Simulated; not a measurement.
**Band-structure calculation, with input and output: In3GaP4 (part 2 of 2)**

In3GaP4 (8 atoms in the cell); DFT, HSE06, plane waves, PAW, no spin polarisation; cutoff 420 eV, 4×2×4 k-mesh, fixed occupations. The structure was built on a prototype by a generator; it need not be a known phase. The geometry comes from this level: r2SCAN.

Geometry of the input (Å; fractional positions):
```
4.0890  0.0000  0.0000
0.0000  8.1952  0.0000
0.0000  0.0000  5.7988
Ga 0.0000  0.0000  -0.0030
P  0.5000  0.0000  0.2202
In 0.5000  0.2406  0.4997
P  0.0000  0.2368  0.7610
In 0.0000  0.5000  0.0011
P  0.5000  0.5000  0.2603
In 0.5000  0.7594  0.4997
P  0.0000  0.7632  0.7610
```

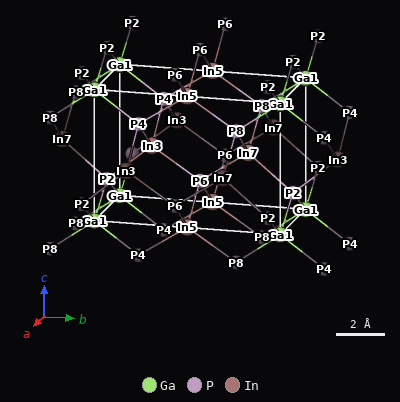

The structure (ball-and-stick view of the cell of the calculation, seen slightly off an axis; neighbours outside the cell are drawn fainter; atoms are numbered from 1 in the order of the input). An atom can appear more than once, as a periodic image.

Output, continued:
```
--- Per-component energies (eV) ---
  E_band       = -347.729338
  E_kinetic    = 1124.660258
  E_local      = -6473.368997  (includes V_loc(G=0)·N_el)
  E_nonlocal   = 1663.767487
  E_hartree    = 2714.293474
  E_xc         = -767.153577
  E_vxc        = -479.943091  (∫ρ·V_xc dr)
  E_exx        = -177.540328  (= α·E_x^exact, valence–valence)
  E_paw        = -16769.188853  (= ΣΔE_a)
  E_vpaw       = -1256.351521  (= ΣTr[D̂ρ^β])
  E_aug_tail   = -0.000024  (compensation charges beyond the density's cutoff)
  E_ewald      = -4932.709177
  E_core_change = 1.343324  (= ΣΔE_core)
  E_smearing   = -0.000000  (= −TS)
  E_closure    = -0.000001  (closes the sum)
  Σ components = -23615.896415   (vs F -23615.896415, Δ=0.00e0)
--- Forces (eV/Å), atoms counted from 1 ---
  atom   1  Ga     0.00000000     0.00000000     0.01044237
  atom   2  P      0.00000000     0.00000000     0.05080473
  atom   3  In    -0.00000000     0.01200783     0.00170749
  atom   4  P      0.00000000     0.06700440    -0.03235242
  atom   5  In     0.00000000     0.00000000     0.00967064
  atom   6  P      0.00000000     0.00000000    -0.00963023
  atom   7  In    -0.00000000    -0.01200783     0.00170749
  atom   8  P      0.00000000    -0.06700440    -0.03235242
  max |Σ_I F_I| component: 2.36e-6 eV/Å
--- Stress (GPa, compression-positive) ---
        0.176059       0.000000       0.000000
        0.000000       0.208972       0.000000
        0.000000       0.000000      -0.334634
  P = ⅓ Tr σ = 0.0168 GPa (0.168 kbar)
--- Band table (eV; the first three rows and the last of 18) ---
  k-point 0: bands = ["-10.7522", "-10.7509", "-10.7152", "-10.6700", "-10.6406", "-9.6407", "-9.5456", "-9.5422", "-9.4858", "-9.4707", "-9.4485", "-9.4195", "-9.4021", "-9.3989", "-9.3784", "-9.3397", "-9.3284", "-9.3235", "-9.3072", "-9.2972", "-6.4642", "-4.6956", "-4.6522", "-3.7868", "-0.0742", "1.0504", "1.2899", "3.1790", "3.3627", "3.7693", "3.8743", "5.1693", "5.4549", "6.3801", "6.4139", "6.4562", "8.0115", "8.7309", "9.2522", "10.1334", "10.5841", "11.2812"]
  k-point 1: bands = ["-10.7521", "-10.7513", "-10.7152", "-10.6698", "-10.6407", "-9.6274", "-9.5546", "-9.5412", "-9.4832", "-9.4802", "-9.4475", "-9.4240", "-9.4119", "-9.4089", "-9.3731", "-9.3334", "-9.3302", "-9.3204", "-9.3038", "-9.2990", "-6.2101", "-4.6558", "-4.5883", "-4.3888", "0.3242", "0.5830", "0.9628", "4.0036", "4.0151", "4.3374", "4.4024", "4.8484", "5.1815", "5.4931", "5.8556", "5.9252", "8.8137", "9.2292", "9.5585", "9.8160", "9.9041", "10.6991"]
  k-point 2: bands = ["-10.7519", "-10.7517", "-10.7152", "-10.6695", "-10.6408", "-9.6033", "-9.5781", "-9.5363", "-9.4951", "-9.4725", "-9.4449", "-9.4281", "-9.4233", "-9.4207", "-9.3669", "-9.3331", "-9.3270", "-9.3176", "-9.3013", "-9.3006", "-5.6147", "-5.3351", "-4.5199", "-4.5147", "-0.0681", "0.1203", "2.7515", "2.7958", "4.4809", "4.6379", "5.0075", "5.0415", "5.3332", "5.3789", "5.4076", "5.5325", "8.4331", "8.8336", "9.5120", "9.6370", "10.3088", "10.6625"]
  k-point 17: bands = ["-10.7500", "-10.7487", "-10.7141", "-10.6633", "-10.6486", "-9.6354", "-9.5858", "-9.5565", "-9.4973", "-9.4415", "-9.4333", "-9.4333", "-9.4239", "-9.3864", "-9.3500", "-9.3412", "-9.3339", "-9.3316", "-9.3016", "-9.2965", "-4.3760", "-4.2705", "-4.0727", "-4.0211", "-0.2433", "0.2259", "0.4886", "0.5996", "3.2794", "3.3268", "3.5702", "3.5812", "4.6032", "4.6254", "4.6444", "4.6823", "10.2904", "10.3763", "10.4105", "10.5387", "11.2386", "11.3837"]
```

File bands.tsv:
```
# k_distance	band_0	band_1	band_2	band_3	band_4	band_5	band_6	band_7	band_8	band_9	band_10	band_11	band_12	band_13	band_14	band_15	band_16	band_17	band_18	band_19	band_20	band_21	band_22	band_23	band_24	band_25	band_26	band_27	band_28	band_29	band_30	band_31	band_32	band_33	band_34	band_35	band_36	band_37	band_38	band_39	band_40	band_41
# fermi_ev = 6.456152
# lock_threshold_ev = 1e-6
# [0, 0, 0] at k_distance = 0.000000
# [0.5, 0, 0] at k_distance = 0.768298
# [0.5, 0.5, 0] at k_distance = 1.151645
# [0, 0.5, 0] at k_distance = 1.919943
# [0, 0, 0.5] at k_distance = 2.583615
# [0.5, 0, 0.5] at k_distance = 3.351913
# [0.5, 0.5, 0.5] at k_distance = 3.735260
# [0, 0.5, 0.5] at k_distance = 4.503558
# levels_relative_to = fermi_ev
# free_energy_ev = -23615.896415
# largest_residual_norms_ev = 8.161e-4 8.533e-4 9.532e-4 9.762e-4 1.057e-3 2.439e-4 2.983e-4 2.598e-4 3.236e-4 2.445e-4 3.017e-4 2.641e-4 2.986e-4 2.648e-4 2.574e-4 2.688e-4 2.554e-4 2.692e-4 2.669e-4 2.763e-4 2.449e-4 2.468e-4 2.762e-4 2.602e-4 6.151e-4 7.039e-4 1.021e-3 1.084e-3 1.150e-3 1.052e-3 1.340e-3 1.094e-3 1.398e-3 7.060e-4 1.016e-3 7.627e-4 1.163e-3 1.309e-3 1.129e-3 9.040e-4 1.994e-3 1.221e-3
0.000000	-17.208327	-17.207020	-17.171346	-17.126175	-17.096799	-16.096836	-16.001723	-15.998348	-15.941996	-15.926813	-15.904701	-15.875622	-15.858264	-15.855055	-15.834598	-15.795887	-15.784569	-15.779624	-15.763377	-15.753344	-12.920379	-11.151724	-11.108369	-10.242934	-6.530372	-5.405719	-5.166234	-3.277186	-3.093461	-2.686849	-2.581896	-1.286843	-1.001275	-0.076078	-0.042249	0.000000	1.555322	2.274789	2.796011	3.677213	4.127927	4.825007
0.768298	-17.206843	-17.204885	-17.170944	-17.120137	-17.104905	-16.114124	-16.052475	-16.016521	-15.942061	-15.885790	-15.881034	-15.875849	-15.858395	-15.830191	-15.826166	-15.820035	-15.780472	-15.778351	-15.762716	-15.743097	-11.214889	-11.105687	-10.246506	-10.216224	-6.779847	-6.188531	-5.361855	-5.154185	-3.291853	-3.098869	-2.671952	-2.638951	-2.541611	-2.490153	-1.319832	-1.029790	2.304360	2.351012	2.778294	2.929431	3.537779	4.086322
1.151645	-17.206814	-17.204878	-17.170305	-17.120071	-17.104868	-16.106505	-16.062380	-16.005509	-15.945460	-15.884941	-15.871675	-15.865407	-15.860932	-15.841469	-15.828260	-15.821302	-15.797140	-15.770771	-15.756519	-15.750673	-10.965682	-10.841086	-10.645946	-10.601178	-6.203916	-5.572281	-5.510574	-5.372757	-3.161067	-2.974783	-2.794718	-2.713884	-2.546987	-2.362950	-2.243991	-2.165996	3.440758	3.455661	3.466060	3.728012	3.842146	4.155844
1.919943	-17.207885	-17.207047	-17.171343	-17.125976	-17.096766	-16.086304	-16.018668	-15.979874	-15.941557	-15.925262	-15.898664	-15.877551	-15.875274	-15.856707	-15.831994	-15.797711	-15.783054	-15.770014	-15.766295	-15.764998	-12.548101	-12.244658	-10.303708	-10.214755	-6.623385	-5.945848	-3.775640	-3.716737	-2.765340	-2.731608	-2.458199	-1.961610	-1.267047	-1.157502	-0.375010	-0.154696	2.474266	3.266276	3.304697	3.379395	4.626898	4.943490
2.583615	-17.208094	-17.207809	-17.171322	-17.125676	-17.096988	-16.059445	-16.034228	-15.992402	-15.951234	-15.928635	-15.901049	-15.884301	-15.879469	-15.876816	-15.823064	-15.789296	-15.783166	-15.773774	-15.757493	-15.756734	-12.070819	-11.791216	-10.976059	-10.970872	-6.524282	-6.335861	-3.704702	-3.660345	-1.975222	-1.818254	-1.448631	-1.414609	-1.122931	-1.077202	-1.048572	-0.923607	1.976948	2.377479	3.055874	3.180816	3.852639	4.206358
3.351913	-17.206189	-17.204838	-17.170938	-17.119549	-17.104812	-16.098066	-16.031755	-16.024154	-15.951335	-15.902801	-15.894742	-15.889860	-15.889787	-15.821548	-15.807280	-15.801010	-15.796556	-15.771801	-15.757317	-15.750499	-11.066258	-10.971601	-10.167547	-10.134231	-6.875144	-6.346194	-6.159989	-5.934305	-3.367827	-3.319570	-3.246273	-3.222228	-1.288768	-1.109051	-1.078135	-0.935484	2.069762	2.309995	5.057610	5.073138	5.093979	5.438816
3.735260	-17.206200	-17.204818	-17.170273	-17.119481	-17.104771	-16.091502	-16.041994	-16.012603	-15.953499	-15.897666	-15.889408	-15.889407	-15.880049	-15.842565	-15.806146	-15.797397	-15.790083	-15.787731	-15.757767	-15.752652	-10.832179	-10.726688	-10.528868	-10.477299	-6.699444	-6.230252	-5.967589	-5.856566	-3.176711	-3.129384	-2.885984	-2.874911	-1.852935	-1.830726	-1.811770	-1.773830	3.834289	3.920141	3.954388	4.082557	4.782467	4.927516
4.503558	-17.207778	-17.207671	-17.171324	-17.125485	-17.096963	-16.045555	-16.034586	-15.988111	-15.947368	-15.928190	-15.908595	-15.891391	-15.887181	-15.876436	-15.822179	-15.783361	-15.777818	-15.771816	-15.771715	-15.759939	-11.841871	-11.441740	-11.402369	-11.376062	-5.302819	-5.143009	-5.051564	-4.871858	-1.916732	-1.754554	-1.716769	-1.455656	-1.347403	-1.220555	-1.174815	-1.139733	2.770934	3.316534	3.372150	3.436061	4.988466	5.012785
```

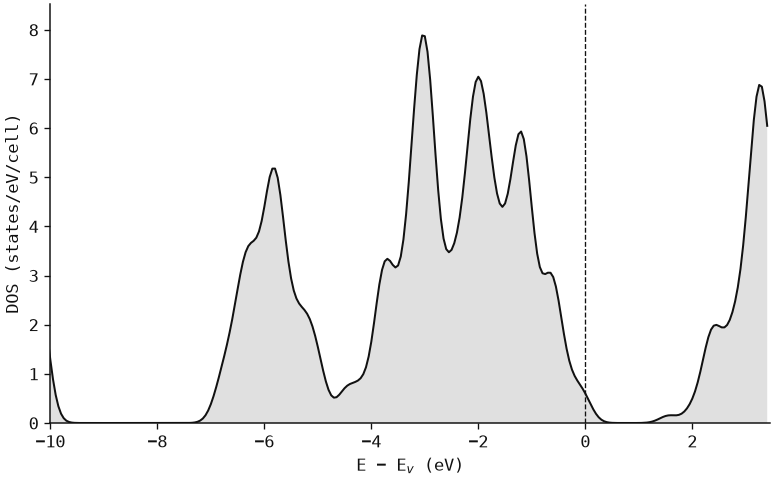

Density of states (the curve is built from the levels of the k mesh with Gaussians 0.4 eV wide, which also blur the band edges), with energies from the valence-band top. There is a gap of 1.56 eV on the k-point mesh. Small ripples come from the finite k-point mesh.

Summary:

```csv
quantity,value
outcome,converged
space group (tolerance 0.01 Å),Pmm2 (25)
electrons treated,72
free energy,−23615.8964 eV
Fermi energy,6.456 eV
gap on the k-point mesh,1.56 eV
pressure,0.02 GPa
largest force (length of the vector),0.074 eV/Å
wall time,2.7 min (CPU time 10 min)
peak memory,3.7 GiB
```

Notes:

The program warns: the exchange loop's threshold is looser than advised for the stress; the SCF threshold is looser than advised for the printed stress.

Hardware: 4 threads of Arm Neoverse V1. The host was shared with other jobs. The program was a development build.
